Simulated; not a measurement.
# Run report: CdS, geometry relaxation

- system: CdS (Fm-3m, 2 atoms in the cell)
- method: DFT, PBE, all-electron LAPW, scalar-relativistic, no spin polarisation

It belongs to a series of runs on one base structure; here: rocksalt relaxed under pressure, LAPW. Figures and captions count atoms from 1; the log counts them from 0 in places.

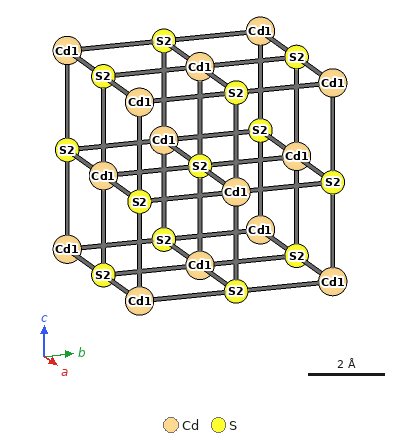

**Figure 1.** The structure as given in the input (ball-and-stick view of the cell 4 times as large as that of the calculation, set on its symmetry axes, seen slightly off an axis; atoms are numbered from 1 in the order of the input). Near neighbours in the crystal (not all of them lie inside the picture): Cd has 6 S at 2.75 Å; S has 6 Cd at 2.75 Å.

**Key numbers**

| quantity | value |
| --- | --- |
| outcome | converged |
| space group (tolerance 0.01 Å) | Fm-3m (225) |
| electrons in bands | 34 |
| free energy | −163099.1621 eV |
| Fermi energy | 10.831 eV |
| pressure | 0.02 GPa |
| final volume | 41.48 Å³ |
| largest force (length of the vector) at the end | under 0.001 eV/Å |
| final cell | a = 3.885 Å, b = 3.885 Å, c = 3.885 Å, α = 60.00°, β = 60.00°, γ = 60.00° |
| hardware | 1 thread of Intel Xeon @ 2.50GHz (Skylake/Cascade Lake), 64 GiB of memory available, shared host |
| wall time | 25 s |
| peak memory | 0.46 GiB |

**Input**
```yaml
crystal:
  lattice:
    - [0.0, 2.7474169604, 2.7474169604]
    - [2.7474169604, 0.0, 2.7474169604]
    - [2.7474169604, 2.7474169604, 0.0]
  atoms:
    - { symbol: Cd, position: [0.0, 0.0, 0.0] }
    - { symbol: S, position: [0.5, 0.5, 0.5] }
kpoints:
  mp_grid: { grid: [13, 13, 13] }
scf:
  occupations: { method: fermi_dirac, width: 0.1 }
hamiltonian:
  xc: pbe
  pseudopotentials: { kind: all_electron, lapw: { basis_error: 0.0005 } }
output:
  forces: true
  stress: true
  eigenvalues: true
relax:
  f_tol: 0.005
  max_steps: 12
  cell: { p_target: 0.0098, stress_tol: 0.03 }
```

Command:
```bash
dft run input.yaml --threads 1 --pin off --max-ram 3584MiB --backend cpu --events-out ev --progress --plain --runs-dir out
```

**Output**
```
The last accepted step is kept in [file] (removed where the run ends without a failure and the disk answers)
LAPW: plane waves up to 7.883 Å⁻¹, error target 5.0e-4 eV per atom; small_component_spin mean_spin; S in spheres of 1.165 Å, 14 of its electrons in bands, Dirac shells []; Cd in spheres of 1.500 Å, 20 of its electrons in bands, Dirac shells [] (how accurate: hamiltonian.pseudopotentials.lapw.basis_error, Limitations)
Engine: dft, x86_64-unknown-linux-gnu
Pseudopotentials: kind: all_electron
Pseudopotential: Cd, LAPW, valence charge 20, lapw/all_electron/scalar/gaussian/Cd, Koelling and Harmon's equation, gaussian nucleus
Pseudopotential: S, LAPW, valence charge 14, lapw/all_electron/scalar/gaussian/S, Koelling and Harmon's equation, gaussian nucleus
Functional definition: PBE
  parameter kappa = 0.804
  parameter beta = 0.06672455060314922
  exchange = pbe_x(kappa = kappa, mu = beta*pi^2/3)
  correlation = pbe_c(beta = beta)
Crystal: 2 atoms, lattice volume = 41.477 Å³
Basis set: ecut = 236.78655855374055 eV, 331 PW (Γ), exchange–correlation at level 2
Bands: 21, of which v1, the nominal top of the filled ones, is band 17 counted from 1 (16 counted from 0)
Symmetry: 48 space group operations
Space group: Fm-3m (ITA 225), of the structure as read, at distance tolerance 3.5e-5 Å
k-points: 84 of 2197
Non-local potential: Cd, projectors of the file, none
Non-local potential: S, projectors of the file, none
Initial density: superposition of atomic densities (chi_scale 0.1, normalization cell, long waves kept (reshape's long-wave potential 0.00 eV rms))
Initial wavefunctions: plane waves of lowest kinetic energy (no species holds an atomic orbital)
Functional: x = pbe(κ = 0.804, μ = 0.2195149727645171), c = pbe(β = 0.06672455060314922)
iter 1 solved again at ethr=4.19e-3 eV; its pass at ethr=1.00e-1 eV (dr2=1.43e0 eV) is discarded
SCF iter   1: F=—  HF=-163099.741554 eV  |F-HF|=—  |Δ(HF+E_count)|=         —  Δρ=4.13e-2  dr2=1.43e0  ethr=4.19e-3  ⟨swp⟩=2.0  Hψ=11735  notcnv=0
preconditioner: auto → none  [insulator: Δε(μ)=1.341 eV  Ē_g=11.925 eV  σ=0.100 eV  W_gap=0.99  n_scr=14 (ndim 8)  ℏωp=24.5 eV  f_vac=0.011  D(μ)=0.00/eV (n_scr^D=0)  ε∞_Penn≈5.2]
iter 2 solved again at ethr=9.20e-5 eV; its pass at ethr=4.19e-3 eV (dr2=3.13e-2 eV) is discarded
SCF iter   2: F=—  HF=-163099.220387 eV  |F-HF|=—  |Δ(HF+E_count)|=   5.21e-1  Δρ=9.63e-3  dr2=3.14e-2  ethr=9.20e-5  ⟨swp⟩=2.0  Hψ=9272  notcnv=0
SCF iter   3: F=—  HF=-163099.162834 eV  |F-HF|=—  |Δ(HF+E_count)|=   5.76e-2  Δρ=5.04e-3  dr2=1.27e-2  ethr=9.20e-5  ⟨swp⟩=2.9  Hψ=5585  notcnv=0
SCF iter   4: F=—  HF=-163099.162270 eV  |F-HF|=—  |Δ(HF+E_count)|=         —  Δρ=1.23e-3  dr2=6.16e-4  ethr=3.74e-5  ⟨swp⟩=2.0  Hψ=5131  notcnv=0
the basis was enlarged: its passes take 46.5 KiB over the memory plan, 1 of 1 planned eigensolver slots
SCF iter   5: F=—  HF=-163099.162088 eV  |F-HF|=—  |Δ(HF+E_count)|=   1.82e-4  Δρ=2.47e-4  dr2=1.38e-5  ethr=1.81e-6  ⟨swp⟩=2.0  Hψ=5131  notcnv=0
SCF iter   6: F=—  HF=-163099.162106 eV  |F-HF|=—  |Δ(HF+E_count)|=   1.86e-5  Δρ=4.39e-5  dr2=7.30e-7  ethr=4.06e-8  ⟨swp⟩=3.0  Hψ=5343  notcnv=0
SCF iter   7: F=-163099.162107 eV  HF=-163099.162107 eV  |F-HF|=4.28e-9  |Δ(HF+E_count)|=   8.58e-7  Δρ=4.33e-6  dr2=1.34e-8  ethr=2.15e-9  ⟨swp⟩=3.0  Hψ=5362  notcnv=0
SCF 1 converged in 7 iterations: F = -163099.162107 eV  dr2 = 1.34e-8
relax step   1: F+E_penalty+E_count = -163099.16210719 eV  Δ(F+E_penalty+E_count) = +0.000e0 eV  max|allowed force component| = 1.011e-30 eV/Å  Δτ_max = 0.0000 Å  P = +0.016 GPa  Ω = 41.477 Å³  (7 SCF iters, accepted)
Initial density: handed on by an earlier stage of this run
Initial wavefunctions: those handed on with the density
iter 1 solved again at ethr=3.93e-11 eV; its pass at ethr=1.00e-1 eV (dr2=1.34e-8 eV) is discarded
SCF iter   1: F=—  HF=-163099.162107 eV  |F-HF|=—  |Δ(HF+E_count)|=         —  Δρ=4.33e-6  dr2=1.34e-8  ethr=3.93e-11  ⟨swp⟩=4.8  Hψ=8977  notcnv=0
preconditioner: auto → Kerker (q_TF=auto, 2.639 Å⁻¹)  [metal: Δε(μ)=0.228 eV  Ē_g=12.438 eV  σ=0.100 eV  W_gap=0.42  n_scr=14 (ndim 8)  ℏωp=24.5 eV  f_vac=0.028  D(μ)=0.07/eV (n_scr^D=0)]
SCF iter   2: F=-163099.162107 eV  HF=-163099.162107 eV  |F-HF|=1.48e-9  |Δ(HF+E_count)|=   1.94e-7  Δρ=2.88e-6  dr2=6.36e-9  ethr=3.93e-11  ⟨swp⟩=2.0  Hψ=5131  notcnv=0
SCF 2 converged in 2 iterations: F = -163099.162107 eV  dr2 = 6.36e-9
relax step   2: F+E_penalty+E_count = -163099.16210720 eV  Δ(F+E_penalty+E_count) = -2.066e-9 eV  max|allowed force component| = 8.875e-31 eV/Å  Δτ_max = 0.0000 Å  P = +0.016 GPa  Ω = 41.477 Å³  stress off target by 5.80e-3 GPa  SCF on the basis re-selected at this cell (its energy is not comparable with the rows above)  (2 SCF iters)
basis re-selected at this cell: Δ(F+E_penalty+E_count) = -2.066e-9 eV, ΔP = -0.000 GPa vs the last step (what re-selecting the basis moved, after the strain that the cell walked since its last selection, with what the two solves' SCF thresholds leave and, on support functions, any second-order correction that the steps lacked; it is no measure of the basis error at this ecutwfc). This SCF's stress stands 5.80e-3 GPa from its target on what of the cell is left free (relax.cell.stress_tol is 3.00e-2 GPa) and its largest allowed force component is 8.87e-31 eV/Å (relax.f_tol is 5.00e-3 eV/Å): within both
SCF converged after 2 iterations
Free energy (F): -163099.162107 eV
Harris-Foulkes:  -163099.162107 eV  (|F-HF|=1.48e-9)
Internal energy: -163099.158923 eV  (E = F + TS)
E sigma→0 (E₀):  -163099.160515 eV
Entropy (-TS):   -0.003184 eV (-1.592 meV/atom)
Fermi energy:    10.830554 eV
--- Per-component energies (eV) ---
  E_band       = -1639.317248
  E_kinetic    = 170386.171123
  E_xc         = -4908.116849
  E_electrostatic = -328577.213198  (all electrons and nuclei)
  E_smearing   = -0.003184  (= −TS)
  E_closure    = 0.000000  (closes the sum)
  E_atoms      = -163093.279048  (free atoms, spherical and without spin; not in F)
  Σ components = -163099.162107   (vs F -163099.162107, Δ=0.00e0)
  Basis errors (estimates in eV, not in F): energy 2.0e-4 per atom: plane waves 1.8e-4 (1.0e-4 summed), levels above the bands 3.3e-39, relativity 4.3e-8, radial functions 1.6e-5, core shells 5.2e-8; eigenvalues (radial functions only) 4.3e-7; not estimated: angular momenta, meshes, grids; target (lapw.basis_error) 5.0e-4; muffin-tin radii S 1.165 Å, Cd 1.500 Å
--- Forces (eV/Å), atoms counted from 1 ---
  atom   1  Cd     0.00000000     0.00000000     0.00000000
  atom   2  S      0.00000000     0.00000000     0.00000000
  max |Σ_I F_I| component: 1.77e-30 eV/Å
--- Stress (GPa, compression-positive) ---
        0.015600      -0.000000      -0.000000
       -0.000000       0.015600      -0.000000
       -0.000000      -0.000000       0.015600
  P = ⅓ Tr σ = 0.0156 GPa (0.156 kbar)
--- Band table (eV; the first three rows and the last of 84) ---
  k-point 0: bands = ["-194.0143", "-138.7899", "-138.7899", "-138.7899", "-91.0801", "-52.1529", "-52.1529", "-52.1529", "-2.2232", "2.8983", "2.8983", "2.8983", "2.8984", "2.8984", "9.7477", "9.7477", "9.7477", "11.3467", "19.6570", "19.6570", "19.6570"]
  k-point 1: bands = ["-194.0143", "-138.7899", "-138.7899", "-138.7899", "-91.0801", "-52.1530", "-52.1529", "-52.1529", "-2.1731", "2.8805", "2.8805", "2.8932", "2.9093", "2.9093", "9.1836", "9.7849", "9.7849", "11.9129", "19.0513", "19.5977", "19.5977"]
  k-point 2: bands = ["-194.0143", "-138.7899", "-138.7899", "-138.7899", "-91.0801", "-52.1532", "-52.1530", "-52.1530", "-2.0285", "2.8318", "2.8318", "2.8764", "2.9400", "2.9400", "8.2490", "9.8899", "9.8899", "12.8313", "18.1166", "19.0430", "19.0430"]
  k-point 83: bands = ["-194.0143", "-138.7899", "-138.7899", "-138.7899", "-91.0801", "-52.1540", "-52.1539", "-52.1535", "-1.2044", "2.7632", "2.8798", "2.9239", "3.1541", "3.5985", "7.0481", "7.4952", "7.9558", "13.8088", "17.0892", "17.8789", "18.4473"]
--- Relaxed structure (1 steps of the walk, 1 accepted, 1 SCFs on fresh bases) ---
  F+E_penalty+E_count = -163099.16210720 eV   max|allowed force component| = 8.875e-31 eV/Å   (the final SCF, on the basis selected at the relaxed cell)
  cell:  # Å, volume = 41.4767 Å³
    - [0.0, 2.7474169604, 2.7474169604]
    - [2.7474169604, 0.0, 2.7474169604]
    - [2.7474169604, 2.7474169604, 0.0]
  atoms:
    - { symbol: Cd, position: [0.0, 0.0, 0.0] }
    - { symbol: S, position: [0.5, 0.5, 0.5] }
```

**Trajectory as extended XYZ (Å, eV, eV/Å), 2 frames, from step=1 to step=2**
```
2
Lattice="0.0000 2.7474 2.7474 2.7474 0.0000 2.7474 2.7474 2.7474 0.0000" Properties=species:S:1:pos:R:3:forces:R:3 step=1 energy=-163099.16211 pressure_GPa=0.02
Cd    0.0000    0.0000    0.0000    0.0000   0.0000   0.0000
S     2.7474    2.7474    2.7474    0.0000   0.0000   0.0000
2
Lattice="0.0000 2.7474 2.7474 2.7474 0.0000 2.7474 2.7474 2.7474 0.0000" Properties=species:S:1:pos:R:3:forces:R:3 step=2 energy=-163099.16211 pressure_GPa=0.02
Cd    0.0000    0.0000    0.0000    0.0000   0.0000   0.0000
S     2.7474    2.7474    2.7474    0.0000   0.0000   0.0000
```
